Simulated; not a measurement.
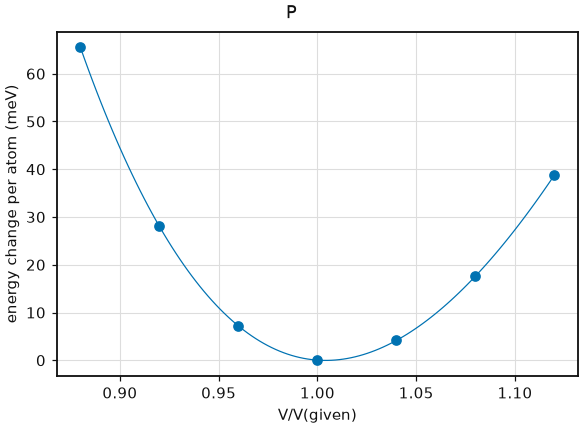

The figure shows the energy change per atom against V/V(given) for P, space group P6_3/mmc (No. 194).

The given structure:
```
CELL_PARAMETERS angstrom
2.71278 0.00000 0.00000
-1.35639 2.34934 0.00000
0.00000 0.00000 10.65124
ATOMIC_POSITIONS crystal
P 0.00000 0.00000 0.00000
P 0.00000 0.00000 0.50000
P 0.33333 0.66667 0.25000
P 0.66667 0.33333 0.75000
```

Calculation: plane-wave DFT, scalar-relativistic PAW made under PBE with cores redone for the functional, no dispersion; the given relaxed cell is scaled uniformly, energy at zero smearing counts from the unscaled cell, pressure at the given Fermi-Dirac smearing is positive in compression. Level: BLYP, no spin polarisation.

- wave cutoff: 420 eV
- smearing width: 0.1 eV
- k mesh: 15×15×4

V(given) is 16.97 Å³/atom.

Q: How stiff is the solid, and where is its volume at rest?

A: A third-order Birch–Murnaghan fit gives V0 = 17.04 Å³/atom, B0 = 65.4 GPa and B′ = 3.8.

Time and hardware: 7 timed runs behind this (BLYP equation of state; inputs of 4 atoms) took 2.7 to 3.5 s of wall time each (median 2.9 s), on 2 threads (processor not recorded). The program was a development build.
